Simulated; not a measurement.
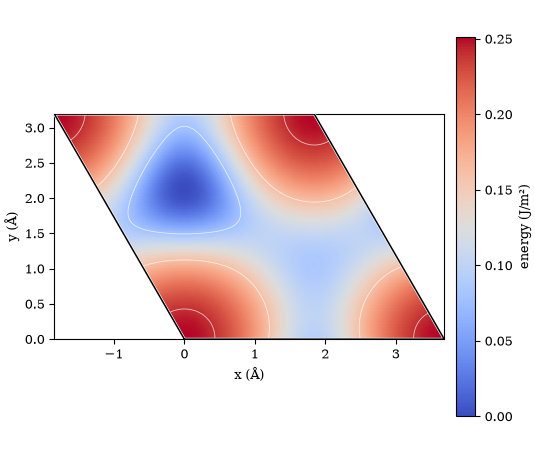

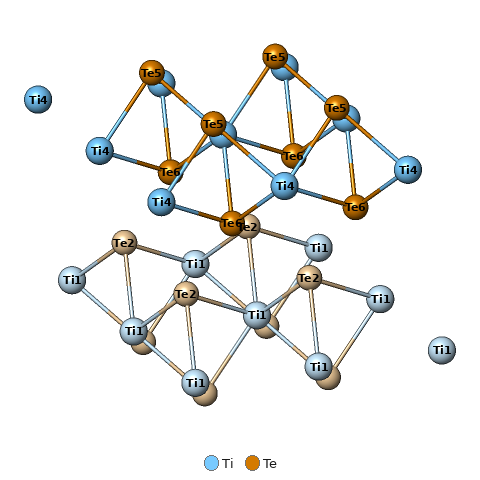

Energy landscape of a bilayer of two TiTe₂ sheets of the 1H type, the upper one turned by 180 degrees about the normal (6 atoms in the cell). The upper layer of a bilayer is slid over the lower one; relaxed at each slide: the heights of all atoms; the origin of the map has Te6 above Te2. Places are given modulo a cell vector. The map is drawn in real space over the plane of the slide. The grid has 6 × 6 points; 10 points were computed and 26 follow by symmetry. Energies: J/m², counted from the lowest grid point. Method: DFT PBE+D3(BJ), scalar-relativistic, plane waves, PAW. Settings: cutoff 420 eV, k-mesh 9×9×1, gaussian smearing 0.05 eV, no spin polarisation.

In the figure: a smooth colour map with a few white contour lines, the outline of one cell of the plane. Between grid points the surface is interpolated. The second picture is the structure at the lowest point; the lower layer is drawn fainter.

**Describe this landscape.**

The lowest grid point is at (2/6, 4/6) of the cell vectors. There is a further well near (4/6, 2/6) of the cell vectors (0.085 J/m² above the lowest at that grid point). The highest grid point, (0/6, 0/6) of the cell vectors, lies 0.251 J/m² above the lowest. On the interpolated surface the easiest way out of the lowest well to the well at (4/6, 2/6) of the cell vectors passes a barrier of about 0.1 J/m². Facing atoms of the upper layer at the lowest point: Te above a hollow, the Ti behind them above Ti; at the highest: Te above Te. The relaxed distance between the facing planes is 2.94 Å at the lowest and 3.78 Å at the highest point.

The whole map (10 points run) took 28 min on 1 thread of Intel(R) Xeon(R) Platinum 8488C (Sapphire Rapids), with other jobs on the host.
